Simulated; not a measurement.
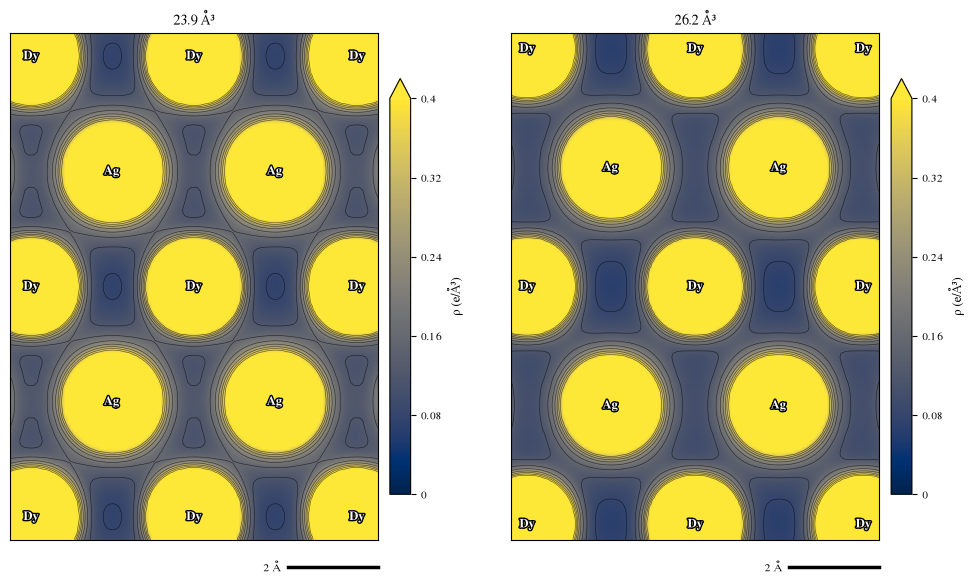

DyAg. The valence pseudo-density of cells scaled evenly to different volumes (given per atom above each panel), on the (101) plane of each (indices in the axes of the cell below), at one length scale and on one colour scale.

A generated structure, not necessarily the stable one; computed without spin polarisation; no Hubbard U on the f states and no spin–orbit coupling.

Computed with an electronic-structure code, DFT PBE, scalar-relativistic, plane waves, PAW; 4f electrons in the core of a trivalent norm-conserving potential.

The density is the valence pseudo-density of a pseudopotential calculation; it isn't the true density close to the nuclei.

The largest cell:

```cif
data_structure
_symmetry_space_group_name_H-M 'P 1'
_symmetry_Int_Tables_number 1
_cell_length_a 3.7444
_cell_length_b 3.7444
_cell_length_c 3.7444
_cell_angle_alpha 90.000
_cell_angle_beta 90.000
_cell_angle_gamma 90.000
_cell_volume 52.50
loop_
_atom_site_label
_atom_site_type_symbol
_atom_site_fract_x
_atom_site_fract_y
_atom_site_fract_z
_atom_site_occupancy
Dy1 Dy 0.00000 0.00000 0.00000 1
Ag1 Ag 0.50000 0.50000 0.50000 1
```

| volume (Å³/atom) | Dy–Ag contact in the plane (Å) | ρ at its midpoint (e/Å³) | pressure (GPa) | 
| --- | --- | --- | --- |
| 23.86 | 3.141 | 0.163 | 0.0 | 
| 24.58 | 3.172 | ? | ? | 
| 26.25 | 3.243 | 0.140 | −5.4 | 

Question: What values belong in the row with question marks?

Answer: Over the known rows ln ρ falls by 1.49 per Å of Dy–Ag distance (the line through the two), which gives 0.156 e/Å³ at 3.172 Å; the calculation gives 0.155 e/Å³. For the pressure, a straight line in volume between the neighbouring rows gives −1.6 GPa; the calculation gives −2.0, lower because pressure rises ever faster on compression.

Wall time of the runs with 2 atoms in the input: PBE cell relaxation, 3 s on 3 threads; PBE single point (2 runs), 4.5 to 4.7 s each on one thread. They ran on AMD EPYC 9R45 (Zen 5). Launch command of the longest: `dft run input.yaml --threads 1 --pin off --max-ram 2816MiB --backend cpu --events-out ev --progress --plain --runs-dir out`. This isn't a like-for-like benchmark. The hosts were shared, and the program was a development build.
